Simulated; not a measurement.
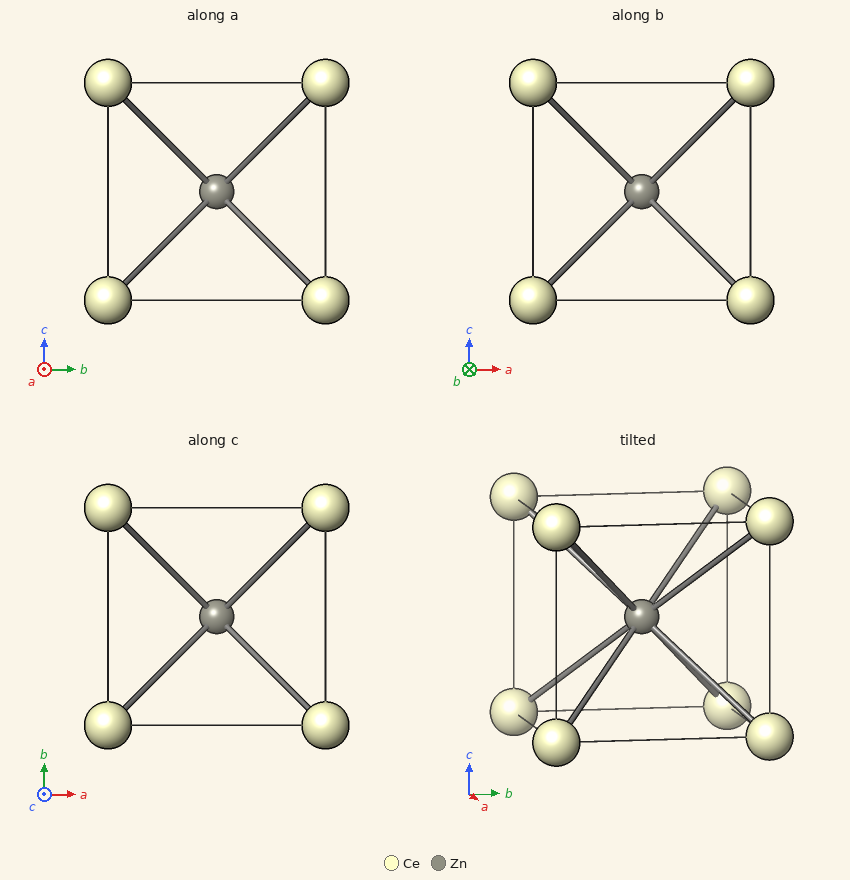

View along the a axis, along the b axis, along the c axis and slightly off an axis, drawn as a ball-and-stick model. The wireframe shows the conventional unit cell.

Lattice parameters: a = 3.709 Å, b = 3.709 Å, c = 3.709 Å, α = 90.00°, β = 90.00°, γ = 90.00°.

Express the structure as a table of Wyckoff sites.

Answer. Space group Pm-3m (No. 221).
| atom | site | x | y | z |
| --- | --- | --- | --- | --- |
| Ce | 1a | 0.0000 | 0.0000 | 0.0000 |
| Zn | 1b | 0.5000 | 0.5000 | 0.5000 |

The structure comes from a structure type known for this compound. Earlier steps of the study may have refined or changed the cell and positions. The program was used for an electronic-structure calculation on it.

Run time: the PBE single point behind this (2 atoms in its input) needed 9.3 s on 2 threads of Arm Neoverse V2, with a peak memory of 0.44 GiB. The host was shared, so the time is rough. The program was a development build.
